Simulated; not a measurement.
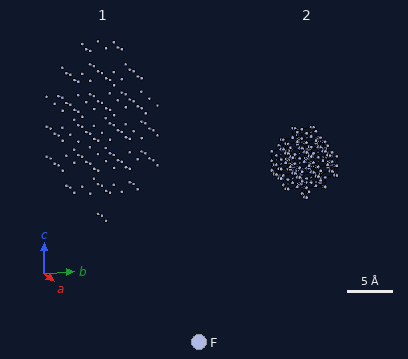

Two geometries of a crystal of F (a generated structure, set up in I4_1/amd) (coarse preliminary run), drawn at one scale. One is the start of a relaxation, the other its converged end. The picture is a ball-and-stick view of the atoms within 4.2 Å of the atom that moves most (axes of the conventional cell (2 times the calculation's cell)), seen slightly off an axis. Lengths and directions refer to the drawn axes.

All numbers below come from DFT PBE, scalar-relativistic, plane waves, PAW. Settings: plane-wave cutoff 420 eV; k-point mesh 10 × 10 × 10; occupations gaussian; smearing width 0.1 eV; no spin polarisation; cell and atoms relaxed; force threshold 0.04 eV/Å; at most 70 steps.

Question: Which one is relaxed?

Answer: Structure 1 is the relaxed one. The energy falls by 38986 meV per atom in 47 accepted moves (62 points after the start). Largest force component: 68 eV/Å at the start, under 0.0001 eV/Å at the end. Pressure: 5215.49 GPa at the start and 0.11 GPa at the end. The line search rejected the trial steps at points 38, 47, 56 of the run, counted from 0. At 12 points the geometry stayed and the basis and grid were re-selected for the new cell (energy shift of 2952 meV per atom at most each time). The largest moves relative to the cell, 0.68 Å, are those of F atoms. The drawn cell changes as follows: a = b 2.147 → 3.650 Å (+70.0 %), c 5.178 → 12.921 Å (+149.6 %); the volume changes by +621.3 %. Near-neighbour distances that change, for instance: F–F 1.407 → 4.062 Å, F–F 1.102 → 3.430 Å, F–F 1.566 → 2.612 Å, F–F 1.091 → 1.836 Å. Near contacts open: F–F (1.09 → 1.84 Å), F–F (1.10 → 3.43 Å). The space group stays I4_1/amd (No. 141). Cost: 15 min on 1 thread of Arm Neoverse N1, with other jobs on the host, peak memory 0.51 GiB.
